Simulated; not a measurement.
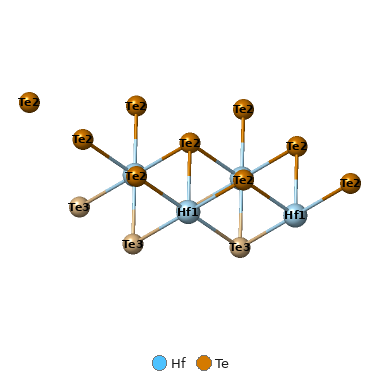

The system is C on a two-dimensional sheet of HfTe₂ of the 1T type (3 atoms of substrate and one adsorbate in a 1 × 1 cell); the picture shows it without the atoms that are moved over the map. C is moved over the surface cell; relaxed at each place: the height of the adsorbate's atoms; substrate rigid; the origin of the map has the adsorbate above Te2. Places are given modulo a cell vector. The map is drawn in real space over the plane of the surface. The grid has 6 × 6 points; 10 points were computed and 26 follow by symmetry. Energies: eV, counted from the lowest grid point. Energies and slopes of some neighbouring points disagree (a jump in structure or state, or too coarse a mesh). At some places the adsorbate sinks to or below the level of the top layer. The magnetic moment jumps between some neighbouring points. With one adsorbate in each 1 × 1 cell, its nearest image is 3.9 Å away, so neighbouring adsorbates interact. Theory: DFT PBE+D3(BJ), scalar-relativistic, plane waves, PAW. Settings: cutoff 420 eV, k-mesh 9×9×1, gaussian smearing 0.1 eV, spin-polarised.

Range: position of C4 along the first surface vector from 0.000 to 0.833; position of C4 along the second surface vector from 0.000 to 0.833.

What landscape does the calculation give?

The lowest grid point is at a threefold hollow over a second-layer Hf atom, (4/6, 2/6) of the cell vectors. The highest grid point, the top site over a surface Te atom, (0/6, 0/6) of the cell vectors, lies 1.97 eV above the lowest. At the lowest point the adsorbate has 1 Hf at 2.18 Å as nearest neighbours, at the highest 1 Te at 2.13 Å. Its relaxed height above the top atom is 0.39 Å at the lowest and 2.13 Å at the highest point.

```
second ↓, first →   0/6   1/6   2/6   3/6   4/6   5/6
              5/6  1.96  1.94  1.63  1.63  1.94  1.96
              4/6  1.85  1.63  0.09  1.63  1.85  1.87
              3/6  0.81  1.63  1.63  0.81  1.18  1.18
              2/6  1.85  1.94  1.85  1.18  0.00  1.18
              1/6  1.96  1.96  1.87  1.18  1.18  1.87
              0/6  1.97  1.96  1.85  0.81  1.85  1.96
```

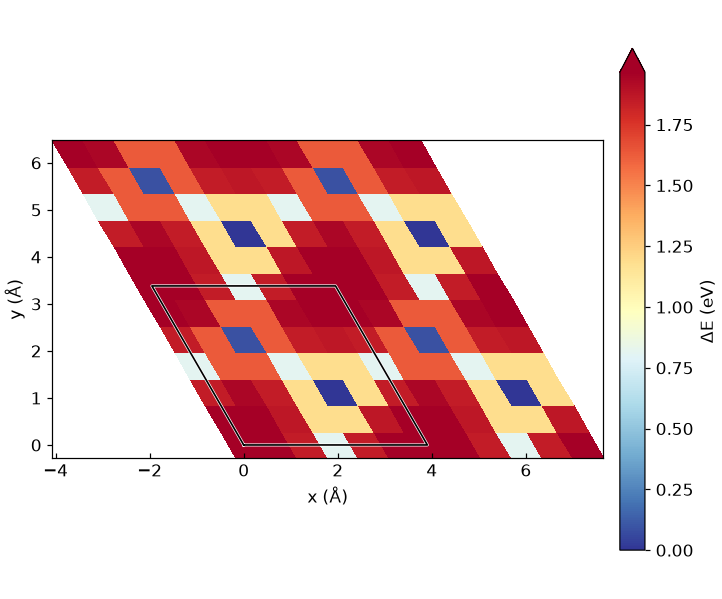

Drawn: one coloured cell a grid point, the outline of one cell of the 2 × 2 shown, one colour for all values above the top of the scale.

Time for the 10 points that were run: 29 min on 2 threads of Arm Neoverse V1, on a shared host.

PAW datasets: the set soft_1.
